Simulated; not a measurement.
Input file:

```
crystal:
  lattice:
    - [5.5992549822, 0.0, 0.0]
    - [-2.7996274911, 4.8490970569, 0.0]
    - [0.0, 0.0, 5.1556135855]
  atoms:
    - { symbol: Hf, position: [0.6662341818, 0.0, 0.7563107498] }
    - { symbol: Hf, position: [0.6662341818, 0.6662341818, 0.2436892502] }
    - { symbol: Hf, position: [0.0, 0.6662341818, 0.7563107498] }
    - { symbol: Hf, position: [0.3337658182, 0.0, 0.2436892502] }
    - { symbol: Hf, position: [0.3337658182, 0.3337658182, 0.7563107498] }
    - { symbol: Hf, position: [0.0, 0.3337658182, 0.2436892502] }
    - { symbol: O, position: [0.0, 0.0, 0.0] }
    - { symbol: O, position: [0.3333333333, 0.6666666667, 0.5] }
    - { symbol: O, position: [0.6666666667, 0.3333333333, 0.5] }
basis:
  ecutwfc: 500
kpoints:
  mp_grid: { grid: [6, 6, 6] }
  band_path:
    path:
      - [[0.0, 0.0, 0.0], [0.5, 0.0, 0.0], [0.33333333, 0.33333333, 0.0], [0.0, 0.0, 0.0], [0.0, 0.0, 0.5], [0.5, 0.0, 0.5], [0.33333333, 0.33333333, 0.5], [0.0, 0.0, 0.5]]
      - [[0.5, 0.0, 0.5], [0.5, 0.0, 0.0]]
      - [[0.33333333, 0.33333333, 0.5], [0.33333333, 0.33333333, 0.0], [0.33333333, 0.33333333, -0.5]]
    npoints: 14
hamiltonian:
  xc: r2scan
scf:
  occupations: { method: gaussian, width: 0.1 }
  n_extra_bands: 22
output:
  forces: true
  stress: true
  eigenvalues: true
  populations: true
  dos: { projected: true, de: 0.02, nscf_kmesh: { grid: [8, 8, 8] } }
  bader: true
  write_density: true
  write_potential: true
  elf: true
  volumetric_format: npy
```

Command:

```sh
dft run input.yaml --threads 1 --pin off --max-ram 2560MiB --backend cpu --events-out ev --progress --plain --runs-dir out
```

Below, planes, directions and counts refer to the conventional cell (a = 5.60 Å, b = 5.60 Å, c = 5.16 Å, α = 90.00°, β = 90.00°, γ = 120.00°).

Space group P-31m; a generated structure, not necessarily the stable one; computed pressure about −3 GPa in this cell.

All numbers below come from DFT r2SCAN, scalar-relativistic, plane waves, PAW.

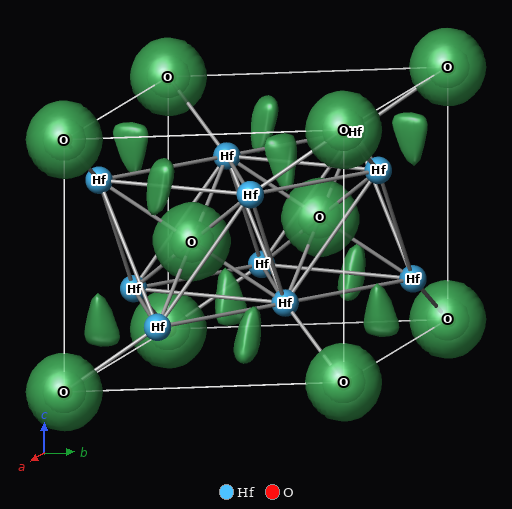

Hf$_{2}$O. Isosurface of the ELF at 0.75 (green), seen slightly off an axis. Core shells and regions of very low density are left out. Sticks mark near contacts.

Core electrons are frozen (PAW), and the valence fields are smoothed inside the atomic spheres.

**Identify the bonds, lone pairs and shells in this picture.**

The ELF exceeds this value in three regions wrapped around O (the valence shell of each) and six pockets between the atoms, centred on no nucleus (multi-centre or interstitial), counted in one cell of 9 atoms. Regions shared between cells count once.

Values along some short contacts:
Hf–O (2.25 Å): the ELF peaks at about 0.80 in the valence shell of O, 0.6 Å from its nucleus, and drops to about 0.10 between the two atoms; no shared electron pair shows on this line. Hf–Hf (3.13 Å): the ELF is about 0.30 at the midpoint.

Run time: the r2SCAN single point behind this (9 atoms in its input) needed 2.9 min (wall time) on one thread of Intel Xeon 6975P-C (Granite Rapids), with a peak memory of 1.8 GiB. The host was shared with other jobs. The program was a development build.
